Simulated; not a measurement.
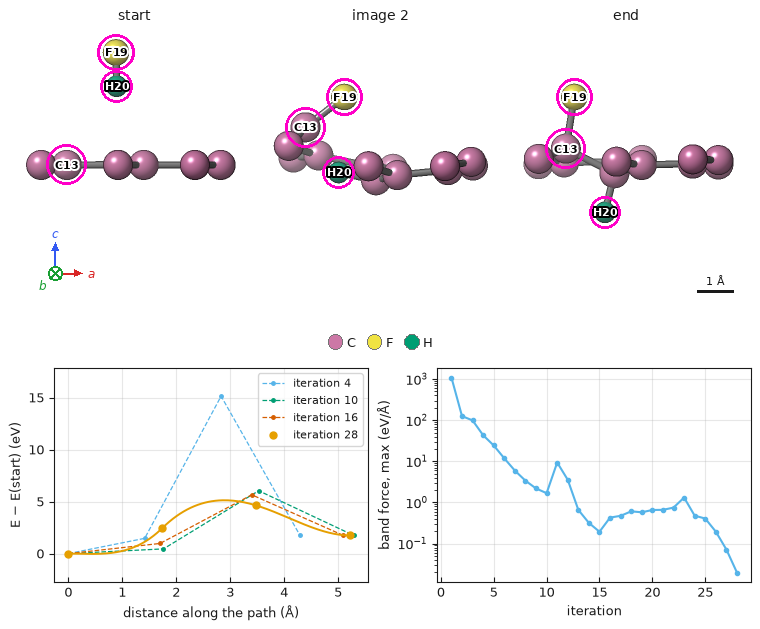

A nudged-elastic-band calculation for HF on graphene monolayer (20 atoms in the cell). Images are numbered from 0 (start) to 3 (end). The plot follows the band through its iterations. The picture is a ball-and-stick view of the simulation cell, with the vacuum cut short (origin moved), seen along the b axis. The atoms that move most are ringed. Bonds to atoms that aren't drawn are left out.

Computed with DFT PBE-D3(BJ), scalar-relativistic, plane waves, PAW.

The input:
```yaml
crystal:
  lattice:
    - [7.398, 0.0, 0.0]
    - [-3.699, 6.406856, 0.0]
    - [0.0, 0.0, 13.0]
  atoms:
    - { symbol: C, position: [-0.01343089, -0.00692317, 0.07282455] }
    - { symbol: C, position: [0.2082944, 0.10252392, 0.07277524] }
    - { symbol: C, position: [-0.01347177, 0.32694877, 0.07261262] }
    - { symbol: C, position: [0.20825805, 0.43586658, 0.07260622] }
    - { symbol: C, position: [-0.01355372, 0.65993682, 0.07267049] }
    - { symbol: C, position: [0.20807599, 0.7690542, 0.07273656] }
    - { symbol: C, position: [0.31963804, -0.00687615, 0.07276678] }
    - { symbol: C, position: [0.54139057, 0.10248402, 0.07277032] }
    - { symbol: C, position: [0.31977441, 0.32663526, 0.07271078] }
    - { symbol: C, position: [0.54142008, 0.43576487, 0.07273702] }
    - { symbol: C, position: [0.31965911, 0.65994919, 0.07266132] }
    - { symbol: C, position: [0.54129477, 0.76899917, 0.07262924] }
    - { symbol: C, position: [0.6526468, -0.00691906, 0.07275898] }
    - { symbol: C, position: [0.87475434, 0.10247282, 0.07303643] }
    - { symbol: C, position: [0.65300523, 0.32664496, 0.07274429] }
    - { symbol: C, position: [0.87475999, 0.43589344, 0.07263017] }
    - { symbol: C, position: [0.65298647, 0.65984812, 0.07259999] }
    - { symbol: C, position: [0.87481556, 0.76891731, 0.07265749] }
    - { symbol: F, position: [0.86598383, 0.07283992, 0.31319707] }
    - { symbol: H, position: [0.86907466, 0.07622771, 0.24095182] }
basis:
  ecutwfc: 420.0
kpoints:
  mp_grid: { grid: [2, 2, 1] }
hamiltonian:
  xc: pbe
  dispersion: d3bj
scf:
  occupations: { method: gaussian, width: 0.02 }
  lower_state_search: "off"
  max_iter: 79
neb:
  images: 2
  f_tol: 0.05
  max_iterations: 50
  order_check: false
  climbing: false
  final_atoms:
    - { symbol: C, position: [0.01230049, 0.00160232, 0.07262213] }
    - { symbol: C, position: [0.23334743, 0.1152444, 0.07553907] }
    - { symbol: C, position: [0.01230049, 0.3440315, 0.07262213] }
    - { symbol: C, position: [0.23334743, 0.45143636, 0.07553907] }
    - { symbol: C, position: [0.01408446, 0.6737089, 0.08334358] }
    - { symbol: C, position: [0.2338803, 0.78360682, 0.08476609] }
    - { symbol: C, position: [0.34486348, 0.00666041, 0.08306171] }
    - { symbol: C, position: [0.5659447, 0.12031896, 0.0856971] }
    - { symbol: C, position: [0.34452074, 0.33892703, 0.07374852] }
    - { symbol: C, position: [0.56479645, 0.44906489, 0.07434012] }
    - { symbol: C, position: [0.34486348, 0.6715364, 0.08306171] }
    - { symbol: C, position: [0.5659447, 0.77895907, 0.0856971] }
    - { symbol: C, position: [0.68316228, 0.0082478, 0.10767558] }
    - { symbol: C, position: [0.89370518, 0.11351925, 0.05490932] }
    - { symbol: C, position: [0.67581867, 0.33673649, 0.07810978] }
    - { symbol: C, position: [0.90299345, 0.4507982, 0.07966434] }
    - { symbol: C, position: [0.67581867, 0.6724155, 0.07810978] }
    - { symbol: C, position: [0.90299345, 0.78552857, 0.07966434] }
    - { symbol: F, position: [0.72021108, 0.02677221, 0.21803018] }
    - { symbol: H, position: [0.85288084, 0.09310708, -0.02850931] }
```

Command:
```bash
dft run input.yaml --threads 1 --pin off --max-ram 3072MiB --backend cpu --events-out ev --progress --plain --runs-dir out
```

**Did the band converge, and can the barrier be trusted?**

The run is converged, with reservations. The band converged in 28 iterations. The largest component of the band force went from 1100 to 0.02 eV/Å. No image climbed, so unless symmetry puts the highest image on the saddle point, the true maximum along this path can be higher. So few images resolve the path coarsely. The first iteration put the highest image at 195.67 eV. The highest point, image 2, lies 4.63 eV above the start and 2.89 eV above the end; the end is at +1.74 eV relative to the start.

Limits of the set-up: the periodic images lie only 7.4 Å apart, so the values are limited by the cell's size.

Timing: the PBE-D3(BJ) path search behind this (20 atoms in its input) needed 9.6 min of wall time on one thread of Arm Neoverse V1, with a peak memory of 0.82 GiB. The host was shared, so the time is rough. The program was a development build.
